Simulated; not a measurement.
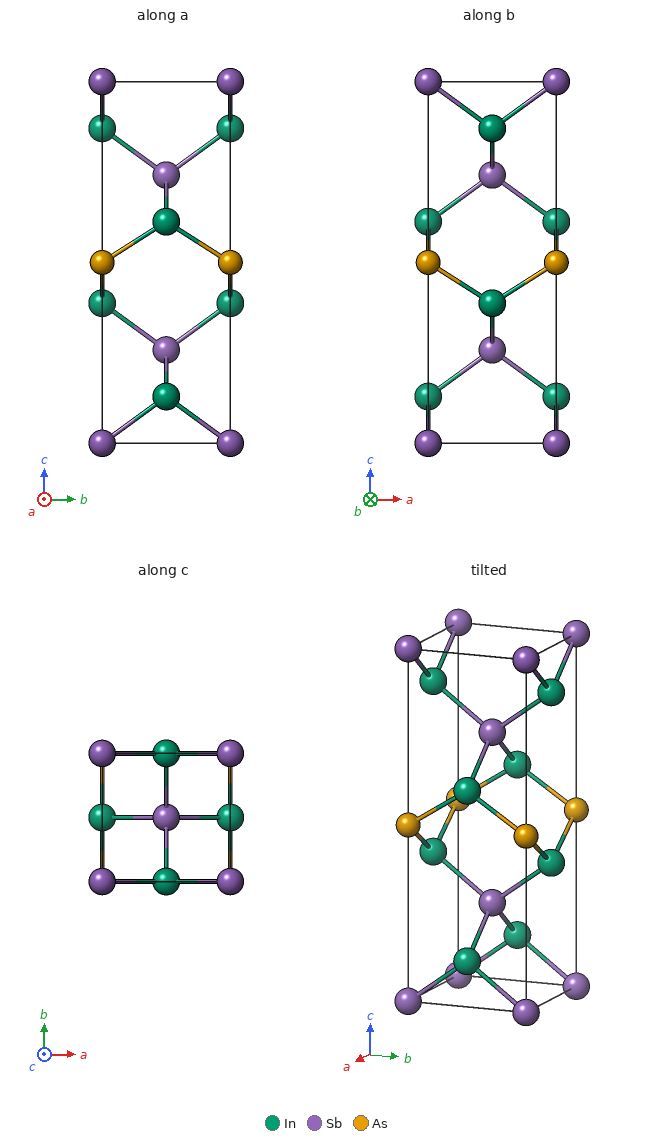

Shown here is a ball-and-stick view of the crystal, taken along the a axis, along the b axis, along the c axis and slightly off an axis. Lines trace the edges of the conventional unit cell.

Lattice parameters: a = 4.617 Å, b = 4.617 Å, c = 13.030 Å, α = 90.00°, β = 90.00°, γ = 90.00°. Put a along x and b in the xy plane.

Q: Express the structure as a POSCAR file, with free fractional coordinates to two decimals.

A:
```
In Sb As
1.0
     4.617    0.000    0.000
     0.000    4.617    0.000
     0.000    0.000   13.030
In Sb As
4 3 1
Direct
  0.50 0.00 0.87
  0.00 0.50 0.13
  0.50 0.00 0.39
  0.00 0.50 0.61
  0.00 0.00 0.00
  0.50 0.50 0.26
  0.50 0.50 0.74
  0.00 0.00 0.50
```

Origin of the cell: a structure type filled with these elements by a generator (whether the compound takes this form wasn't checked). Earlier steps of the study, as a rule a relaxation of our own, may have changed the cell and positions, so they can lie some per cent off the listed ones. The program was used for an electronic-structure calculation on it.

Cost: the PBE single point behind this (8 atoms in its input) took 12 min of wall time on one thread of Intel Xeon at 2.5 GHz (Skylake/Cascade Lake), with a peak memory of 1.7 GiB. The host was shared, so the time is rough. The program was a development build.
